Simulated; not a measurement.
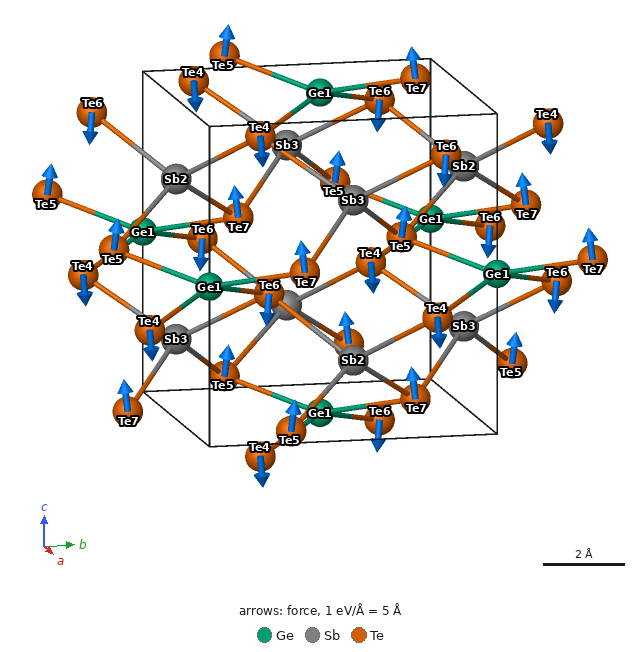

Starting geometry of a crystal of GeSb₂Te₄ (built on the ZnIn2Se4-121 type type) with the computed forces as blue arrows. The picture is a ball-and-stick view of the conventional cell (2 times the calculation's cell), seen slightly off an axis. Lengths and directions refer to the drawn axes.

Computed with DFT, r2SCAN+rVV10, plane waves, PAW. Set-up: plane-wave cutoff 500 eV; k-point mesh 4 × 4 × 4; occupations fermi dirac; smearing width 0.03 eV; no spin polarisation; cell and atoms relaxed; force threshold 0.01 eV/Å; at most 120 steps.

**What follows when this structure is relaxed?**

It isn't relaxed: the largest force vector, on Te atoms, is 0.17 eV/Å. The atoms end up moving mostly along the starting forces (cosine between the two patterns 1.00). The energy falls by 14.0 meV per atom in 5 accepted moves (6 points after the start). The largest force component goes from 0.16 to 0.0023 eV/Å. Pressure: 1.09 GPa at the start and 0.01 GPa at the end. The SCF was repeated once at an unchanged geometry on a basis and grid sized afresh for the cell, which shifted the energy by 0.3 meV per atom at most. The largest moves relative to the cell, 0.13 Å, are those of Te4, Te5, Te6 and Te7. Te7 goes roughly along [−1 −1 3]. Sb and Ge stay in place. The volume changes by +6.5 %, with a = b 7.356 → 7.373 Å (+0.2 %), c 8.129 → 8.613 Å (+6.0 %). Some distances before and after: Ge1–Te4 2.877 → 2.896 Å, Sb2–Te4 2.955 → 2.937 Å. Bond angles that change, for instance: Te4–Ge1–Te6 154.1° → 147.4°. The space group stays I-42m (No. 121).

The r2SCAN+rVV10 relaxation behind this (7 atoms in its input) took 1.7 min of wall time on 4 threads of Arm Neoverse V1, with a peak memory of 1.5 GiB. Command: `dft run input.yaml --threads 4 --pin off --max-ram 4608MiB --backend cpu --events-out ev --progress --plain --runs-dir out`. The host was shared, and the program was a development build.
